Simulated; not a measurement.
Run report: FeSi, single-point calculation

System: FeSi (Pm-3m, 4 atoms in the cell).
Method: DFT PBEsol, scalar-relativistic, plane waves, PAW, spin-polarised.

Figures and captions count atoms from 1; the log counts them from 0 in places.

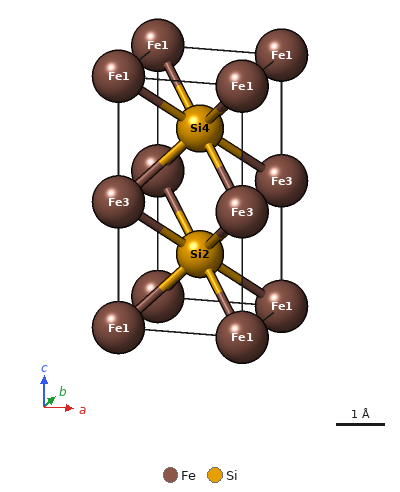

Fig. 1: The structure as given in the input (ball-and-stick view of the cell of the calculation, seen slightly off an axis; atoms are numbered from 1 in the order of the input). Near neighbours in the crystal (not all of them lie inside the picture): Fe has 8 Si at 2.37 Å; Si has 8 Fe at 2.37 Å.

Key numbers:

- outcome: converged
- space group (tolerance 0.01 Å): Pm-3m (221)
- electrons treated: 40
- free energy: −10143.2237 eV
- Fermi energy: 18.887 eV
- gap on the k-point mesh: none (metallic)
- net moment of the cell: 0.00 μB
- integrated absolute moment: 0.00 μB
- pressure: −0.08 GPa
- largest force (length of the vector): under 0.001 eV/Å
- hardware: 1 thread of Arm Neoverse V2, 24 GiB of memory available, shared host
- wall time: 16 s
- peak memory: 0.42 GiB

Notes:

The program warns: starting moments were lost or changed.

Input file:
```yaml
crystal:
  lattice:
    - [2.7315396637, 0.0, 0.0]
    - [0.0, 2.7315396637, 0.0]
    - [0.0, 0.0, 5.4630793274]
  atoms:
    - { symbol: Fe, position: [0.0, 0.0, 0.0], spin: 2.5 }
    - { symbol: Si, position: [0.5, 0.5, 0.25] }
    - { symbol: Fe, position: [0.0, 0.0, 0.5], spin: -2.5 }
    - { symbol: Si, position: [0.5, 0.5, 0.75] }
basis:
  ecutwfc: 420
  ecutrho_ratio: 4
kpoints:
  mp_grid: { grid: [12, 12, 6] }
hamiltonian:
  xc: pbesol
scf:
  occupations: { method: gaussian, width: 0.05 }
  lower_state_search: "off"
output:
  forces: true
  stress: true
  eigenvalues: true
  populations: true
magnetization:
  spin_polarized: true
```

Launched with:
```bash
dft run input.yaml --threads 1 --pin off --max-ram 2560MiB --backend cpu --events-out ev --progress --plain --runs-dir out
```

What the program printed:
```
Engine: dft, aarch64-unknown-linux-gnu
Pseudopotentials: kind: paw
Pseudopotential: Fe, paw, valence charge 16, recommended cutoff 420 eV (normal), Fe.paw
Pseudopotential: Si, paw, valence charge 4, recommended cutoff 420 eV (normal), Si.paw
Functional definition: PBEsol
  exchange = pbesol_x
  correlation = pbesol_c
Crystal: 4 atoms, lattice volume = 40.762 Å³
Basis set: ecut = 420 eV, 791 PW (Γ), exchange–correlation on 40×40×80 points (8 copies of the dense FFT grid, shifted against one another)
Bands: 27, of which v1, the nominal top of the filled ones, is band 20 counted from 1 (19 counted from 0)
Symmetry: 16 space group operations
Space group: P4/mmm (ITA 123), of the structure as read, at distance tolerance 3.4e-5 Å
Magnetic group: BNS 123.348 (UNI 1008), of the structure as read, at distance tolerance 3.4e-5 Å
k-points: 112 of 864
Non-local potential: Fe, projectors of the file, l = 0: 3, l = 1: 2, l = 2: 3, l = 3: 1
Non-local potential: Si, projectors of the file, l = 0: 2, l = 1: 2, l = 2: 2
PAW form: soft (Blöchl's): semilocal exchange-correlation on the pseudo side does not see the compensation charge
PAW frozen core: Fe, regenerated for the run's functional, and the local potential with it (the file was generated under x = pbe(κ = 0.804, μ = 0.2195149727645171), c = pbe(β = 0.06672455060314922))
PAW frozen core: Si, regenerated for the run's functional, and the local potential with it (the file was generated under x = pbe(κ = 0.804, μ = 0.2195149727645171), c = pbe(β = 0.06672455060314922))
PAW one-centre angular grid: Fe, 590 points (default); XC on 64 Gauss nodes
PAW one-centre angular grid: Si, 110 points (default); XC on 64 Gauss nodes
Initial density: superposition of atomic densities (chi_scale 0.1, normalization cell)
Starting moments: Σ|m| = 5 μB on 2 of 4 sites
Starting magnetic order: antiferromagnet; a translation exchanges its spin sublattices: spin-degenerate at every k-point
Initial wavefunctions: pseudopotential atomic-orbital guess
Functional: x = pbesol(κ = 0.804, μ = 0.12345679012345678), c = pbesol(β = 0.046)
SCF iter   1: F=—  HF=-10142.472010 eV  |F-HF|=—  |Δ(HF+E_count)|=         —  Δρ=1.05e-1 (↑1.05e-1 ↓1.05e-1)  dr2=1.29e0  dr2_m=3.87e0  M=0.000 μB ∫|m|=2.573 μB  β_m=0.30  ethr=3.10e-3  ⟨swp⟩=5.5  Hψ=12452  notcnv=0  defer=4
preconditioner: auto → Kerker (q_TF=auto, 2.720 Å⁻¹)  [metal: Δε(μ)=0.004 eV  Ē_g=8.236 eV  σ=0.050 eV  W_gap=0.05  n_scr=16 (ndim 8)  ℏωp=28.5 eV  f_vac=0.000  D(μ)=3.88/eV (n_scr^D=54)]
spin=Collinear: Kerker preconditioning applied to the charge; magnetization (m = ρ↑ − ρ↓) channel mixes plain (no charge-response kernel on spin).
SCF iter   2: F=—  HF=-10142.632844 eV  |F-HF|=—  |Δ(HF+E_count)|=   1.61e-1  Δρ=9.14e-2 (↑9.14e-2 ↓9.14e-2)  dr2=6.76e-1  dr2_m=2.89e0  M=0.000 μB ∫|m|=2.242 μB  β_m=0.30  ethr=3.10e-3  ⟨swp⟩=2.0  Hψ=4493  notcnv=0  defer=192
SCF iter   3: F=—  HF=-10142.690466 eV  |F-HF|=—  |Δ(HF+E_count)|=   5.76e-2  Δρ=7.50e-2 (↑7.50e-2 ↓7.50e-2)  dr2=2.99e-1  dr2_m=2.03e0  M=0.000 μB ∫|m|=1.981 μB  β_m=0.30  ethr=1.69e-3  ⟨swp⟩=2.0  Hψ=3415  notcnv=0  defer=194
SCF iter   4: F=—  HF=-10142.754844 eV  |F-HF|=—  |Δ(HF+E_count)|=   6.44e-2  Δρ=6.08e-2 (↑6.08e-2 ↓6.08e-2)  dr2=7.14e-3  dr2_m=1.38e0  M=0.000 μB ∫|m|=1.773 μB  β_m=0.30  ethr=7.48e-4  ⟨swp⟩=2.6  Hψ=5391  notcnv=0  defer=196
SCF iter   5: F=—  HF=-10142.872692 eV  |F-HF|=—  |Δ(HF+E_count)|=   1.18e-1  Δρ=5.50e-2 (↑5.50e-2 ↓5.50e-2)  dr2=2.93e-3  dr2_m=1.13e0  M=0.000 μB ∫|m|=1.507 μB  β_m=0.30  ethr=1.78e-5  ⟨swp⟩=2.1  Hψ=5998  notcnv=0  defer=200
SCF iter   6: F=—  HF=-10142.967216 eV  |F-HF|=—  |Δ(HF+E_count)|=   9.45e-2  Δρ=4.75e-2 (↑4.75e-2 ↓4.75e-2)  dr2=8.04e-4  dr2_m=8.41e-1  M=0.000 μB ∫|m|=1.307 μB  β_m=0.30  ethr=7.34e-6  ⟨swp⟩=2.0  Hψ=5083  notcnv=0  defer=200
SCF iter   7: F=—  HF=-10143.037392 eV  |F-HF|=—  |Δ(HF+E_count)|=   7.02e-2  Δρ=4.00e-2 (↑4.00e-2 ↓4.00e-2)  dr2=1.59e-4  dr2_m=5.97e-1  M=0.000 μB ∫|m|=1.151 μB  β_m=0.30  ethr=2.01e-6  ⟨swp⟩=2.1  Hψ=6136  notcnv=0  defer=200
SCF iter   8: F=—  HF=-10143.087114 eV  |F-HF|=—  |Δ(HF+E_count)|=   4.97e-2  Δρ=3.38e-2 (↑3.38e-2 ↓3.38e-2)  dr2=1.51e-4  dr2_m=4.27e-1  M=0.000 μB ∫|m|=1.016 μB  β_m=0.30  ethr=3.97e-7  ⟨swp⟩=2.8  Hψ=6045  notcnv=0  defer=200
SCF iter   9: F=—  HF=-10143.122691 eV  |F-HF|=—  |Δ(HF+E_count)|=   3.56e-2  Δρ=2.86e-2 (↑2.86e-2 ↓2.86e-2)  dr2=4.58e-6  dr2_m=3.07e-1  M=0.000 μB ∫|m|=0.899 μB  β_m=0.30  ethr=3.77e-7  ⟨swp⟩=2.8  Hψ=5977  notcnv=0  defer=201
SCF iter  10: F=—  HF=-10143.148459 eV  |F-HF|=—  |Δ(HF+E_count)|=   2.58e-2  Δρ=2.44e-2 (↑2.44e-2 ↓2.44e-2)  dr2=6.08e-5  dr2_m=2.22e-1  M=0.000 μB ∫|m|=0.797 μB  β_m=0.30  ethr=1.14e-8  ⟨swp⟩=3.3  Hψ=7094  notcnv=0  defer=201
Mixer restart at iter 10: flushing history
spin-set hold released at iteration 10 (site moments contracting): the magnetisation degrees of freedom join the quasi-Newton model from the next iteration; the mixer history was flushed
SCF iter  11: F=—  HF=-10143.167232 eV  |F-HF|=—  |Δ(HF+E_count)|=   1.88e-2  Δρ=2.07e-2 (↑2.07e-2 ↓2.07e-2)  dr2=2.93e-5  dr2_m=1.60e-1  M=0.000 μB ∫|m|=0.710 μB  β_m=0.38  ethr=1.14e-8  ⟨swp⟩=3.2  Hψ=6882  notcnv=0  defer=201
SCF iter  12: F=—  HF=-10143.209781 eV  |F-HF|=—  |Δ(HF+E_count)|=   4.25e-2  Δρ=9.30e-3 (↑9.30e-3 ↓9.30e-3)  dr2=7.29e-4  dr2_m=3.21e-2  M=0.000 μB ∫|m|=0.400 μB  β_m=0.60  ethr=1.14e-8  ⟨swp⟩=4.5  Hψ=9341  notcnv=0  defer=205
SCF iter  13: F=—  HF=-10143.222704 eV  |F-HF|=—  |Δ(HF+E_count)|=   1.29e-2  Δρ=1.93e-3 (↑1.93e-3 ↓1.93e-3)  dr2=1.63e-3  dr2_m=8.62e-4  M=0.000 μB ∫|m|=0.134 μB  β_m=0.55  ethr=1.14e-8  ⟨swp⟩=4.3  Hψ=9382  notcnv=0  defer=203
SCF iter  14: F=—  HF=-10143.222987 eV  |F-HF|=—  |Δ(HF+E_count)|=   2.84e-4  Δρ=1.17e-3 (↑1.17e-3 ↓1.17e-3)  dr2=1.78e-4  dr2_m=4.49e-4  M=0.000 μB ∫|m|=0.104 μB  β_m=0.78  ethr=1.14e-8  ⟨swp⟩=3.0  Hψ=6840  notcnv=0  defer=203
SCF iter  15: F=—  HF=-10143.223711 eV  |F-HF|=—  |Δ(HF+E_count)|=   7.23e-4  Δρ=5.25e-4 (↑5.25e-4 ↓5.25e-4)  dr2=1.44e-4  dr2_m=4.14e-5  M=0.000 μB ∫|m|=0.012 μB  β_m=0.85  ethr=1.14e-8  ⟨swp⟩=3.2  Hψ=6866  notcnv=0  defer=202
SCF iter  16: F=—  HF=-10143.223724 eV  |F-HF|=—  |Δ(HF+E_count)|=   1.33e-5  Δρ=2.29e-4 (↑2.29e-4 ↓2.29e-4)  dr2=3.96e-5  dr2_m=6.29e-6  M=0.000 μB ∫|m|=0.007 μB  β_m=0.89  ethr=1.14e-8  ⟨swp⟩=2.0  Hψ=5159  notcnv=0  defer=202
SCF iter  17: F=—  HF=-10143.223725 eV  |F-HF|=—  |Δ(HF+E_count)|=   1.62e-6  Δρ=5.90e-5 (↑5.90e-5 ↓5.90e-5)  dr2=1.24e-6  dr2_m=5.79e-7  M=0.000 μB ∫|m|=0.001 μB  β_m=0.90  ethr=1.14e-8  ⟨swp⟩=2.1  Hψ=5064  notcnv=0  defer=202
SCF iter  18: F=—  HF=-10143.223726 eV  |F-HF|=—  |Δ(HF+E_count)|=   1.90e-7  Δρ=3.30e-5 (↑3.30e-5 ↓3.30e-5)  dr2=1.26e-6  dr2_m=3.30e-8  M=0.000 μB ∫|m|=0.001 μB  β_m=0.95  ethr=3.11e-9  ⟨swp⟩=2.0  Hψ=4823  notcnv=0  defer=202
iter 19 did not close the SCF: its close was put off for a magnetic moment that had not settled (scf_convergence_deferred on its scf_iter line)
SCF iter  19: F=-10143.223725 eV  HF=-10143.223725 eV  |F-HF|=7.18e-8  |Δ(HF+E_count)|=   1.09e-7  Δρ=8.58e-6 (↑8.58e-6 ↓8.58e-6)  dr2=6.49e-8  dr2_m=6.96e-9  M=0.000 μB ∫|m|=0.000 μB  β_m=0.73  ethr=2.50e-10  ⟨swp⟩=8.1  Hψ=13607  notcnv=0
iter 20 did not close the SCF: its close was put off for a magnetic moment that had not settled (scf_convergence_deferred on its scf_iter line)
SCF iter  20: F=-10143.223725 eV  HF=-10143.223725 eV  |F-HF|=4.58e-10  |Δ(HF+E_count)|=   2.81e-9  Δρ=2.05e-6 (↑2.05e-6 ↓2.05e-6)  dr2=7.65e-11  dr2_m=1.49e-9  M=0.000 μB ∫|m|=0.000 μB  β_m=0.87  ethr=1.62e-10  ⟨swp⟩=2.1  Hψ=9082  notcnv=0
SCF iter  21: F=-10143.223725 eV  HF=-10143.223725 eV  |F-HF|=3.33e-10  |Δ(HF+E_count)|=   2.27e-9  Δρ=5.45e-7 (↑5.45e-7 ↓5.45e-7)  dr2=3.45e-10  dr2_m=4.84e-12  M=0.000 μB ∫|m|=0.000 μB  ethr=1.00e-12  ⟨swp⟩=1.0  Hψ=8735  notcnv=0
WARN: the starting moments were not kept: the SCF closed with an absolute magnetisation of 6.0e-6 μB, where they sum to 5 μB in size (2 sites). That is at most 0.1 of that sum. Measured as dr2_m measures the in/out step, that magnetisation stands 1.7e-11 eV from none, at or under the dr2_threshold of 1.0e-7 eV: it is no larger than a step whose dr2_m would equal this threshold. The system may hold no moment; this SCF shows only that its start led to no more than that. To try another start: raise the starting moments (crystal.atoms[].spin, magnetization.per_species, magnetization.initial_magnetization, or on a non-collinear deck that types none of these the spinor_matrix: blocks that start its atoms; where the total moment is fixed, keep their sum and leave initial_magnetization as it is; typed ones take the place of any that the run laid by itself, positive ones on a crystal's lanthanoids without a Hubbard term where scf.initial_density.shell_occupations: [] is typed) or, if the notice of its spin-set hold's release reads "site moments contracting" or "site moments show no strong build", lengthen the hold (scf.mixing.spin_hold: { on: { confirm: 4 } }). Each may lead to a state that holds a moment. A second SCF, from the converged charge density, with the starting moments and any scf.initial_density.shell_occupations laid on it anew, would have followed, and was not run: the deck does not ask for one (magnetization.retry_lost_moments is false, the default). To let it run, set magnetization.retry_lost_moments: true and run the deck again, where that key's refused combinations let it; where memory then withholds it, that run's warning says so.
SCF 1 converged in 21 iterations: F = -10143.223725 eV  dr2 = 3.45e-10
  greatest PAW one-centre occupation: 1.001 electrons in one spin orbital (limit 2), on the Fe atom at site 2 (counted from 0), in its partial waves of l = 1
```

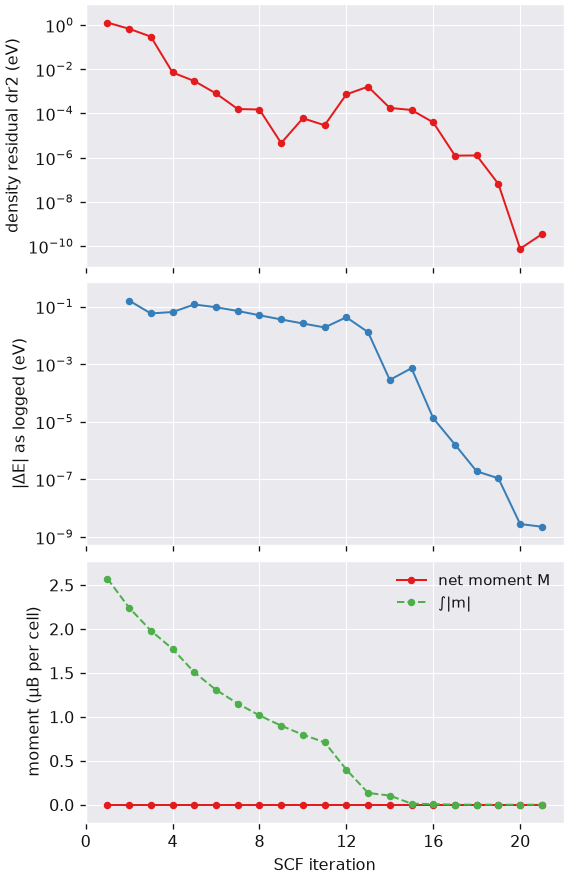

Fig. 2: Convergence of the self-consistent field: density residual dr2, size of the energy change and magnetic moment against the SCF iteration. The residual falls unevenly and jumps up by a factor of two or more 4 times on the way down. The net moment stays at 0.0 μB per cell, and ∫|m| falls to zero.

```
SCF converged after 21 iterations
Magnetization: 0.0000 μB (20.0000 up, 20.0000 down)
Absolute magnetization: 0.0000 μB (∫|ρ↑−ρ↓|, with the PAW one-centre terms)
Spin contamination: 0.0000 ħ² per cell (⟨S²⟩ above its minimum at these occupations)
Per-site moments (μB) at R_I (Å): [(1.8728705731799318e-6, 0.9758028803362134), (-3.388189658599182e-23, 0.9758028803362134), (-1.8728705731799318e-6, 0.9758028803362134), (1.0138867128916834e-22, 0.9758028803362134)]
Free energy (F): -10143.223725 eV
Harris-Foulkes:  -10143.223725 eV  (|F-HF|=3.33e-10)
Internal energy: -10143.220844 eV  (E = F + TS)
E sigma→0 (E₀):  -10143.222285 eV
Entropy (-TS):   -0.002881 eV (-0.720 meV/atom)
Fermi energy:    18.887270 eV
--- Per-component energies (eV) ---
  E_band       = -337.901030
  E_kinetic    = 815.816135
  E_local      = -4991.641760  (includes V_loc(G=0)·N_el)
  E_nonlocal   = 477.588869
  E_hartree    = 2183.824822
  E_xc         = -355.265346
  E_vxc        = -412.062085  (∫ρ·V_xc dr)
  E_paw        = -3664.498383  (= ΣΔE_a)
  E_vpaw       = -595.255055  (= ΣTr[D̂ρ^β])
  E_aug_tail   = 0.001472  (compensation charges beyond the density's cutoff)
  E_ewald      = -4609.468178
  E_core_change = 0.421525  (= ΣΔE_core)
  E_smearing   = -0.002881  (= −TS)
  E_closure    = -0.000000  (closes the sum)
  Σ components = -10143.223725   (vs F -10143.223725, Δ=0.00e0)
--- Forces (eV/Å), atoms counted from 1 ---
  atom   1  Fe    -0.00000000    -0.00000000     0.00000000
  atom   2  Si     0.00000000    -0.00000000    -0.00000000
  atom   3  Fe    -0.00000000    -0.00000000     0.00000000
  atom   4  Si     0.00000000    -0.00000000     0.00000000
  max |Σ_I F_I| component: 3.16e-30 eV/Å
--- Stress (GPa, compression-positive) ---
       -0.081289       0.000000       0.000000
        0.000000      -0.081289       0.000000
        0.000000       0.000000      -0.081294
  P = ⅓ Tr σ = -0.0813 GPa (-0.813 kbar)
--- Band table (eV; the first three rows and the last of 224) ---
  k-point 0 ↑: bands = ["-68.0591", "-68.0488", "-34.3741", "-34.2560", "-34.2560", "-34.2560", "-34.2460", "-34.2460", "4.2827", "8.3809", "9.8182", "14.8051", "14.8051", "15.7761", "16.3562", "16.3562", "17.9804", "17.9804", "17.9804", "18.1816", "19.2074", "22.1826", "22.1826", "22.1826", "25.3732", "27.0157", "27.0157"]
  k-point 1 ↑: bands = ["-68.0584", "-68.0495", "-34.3662", "-34.2639", "-34.2553", "-34.2553", "-34.2466", "-34.2466", "4.4242", "7.5578", "10.7727", "14.7220", "14.8616", "15.7004", "16.4354", "16.4354", "17.8176", "17.8176", "17.9936", "18.1678", "19.1674", "21.4312", "22.4586", "22.4586", "25.5020", "26.7274", "26.7274"]
  k-point 2 ↑: bands = ["-68.0565", "-68.0513", "-34.3447", "-34.2856", "-34.2535", "-34.2535", "-34.2485", "-34.2485", "4.8446", "6.4560", "12.2167", "14.3639", "15.0211", "15.5030", "16.6650", "16.6650", "17.4388", "17.4388", "18.0298", "18.1304", "19.1381", "20.1842", "23.1818", "23.1818", "25.3894", "25.3894", "25.8392"]
  k-point 111 ↓: bands = ["-68.0340", "-68.0340", "-34.3524", "-34.3524", "-34.3524", "-34.3524", "-34.2909", "-34.2909", "11.1015", "11.1015", "13.0114", "13.0114", "13.0114", "13.0114", "16.2706", "16.2706", "18.2758", "18.2758", "18.2758", "18.2758", "18.8896", "18.8896", "20.0680", "20.0680", "21.5069", "21.5069", "24.2391"]
--- Löwdin populations: 4 sites ---
  site symbol       q [e]    m [muB]
     0     Fe     15.8585     0.0000
     1     Si      3.8581     0.0000
     2     Fe     15.8585    -0.0000
     3     Si      3.8581     0.0000
  spilling = 0.014169 (of n_electrons = 40.000000)
```

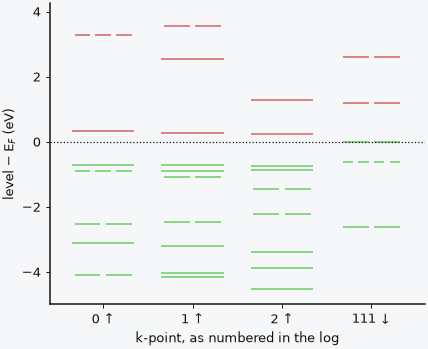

Fig. 3: Kohn–Sham levels near the Fermi level (dotted) at the few k-points that the log prints; levels within 0.02 eV of each other stand side by side. The system is metallic on the full mesh.
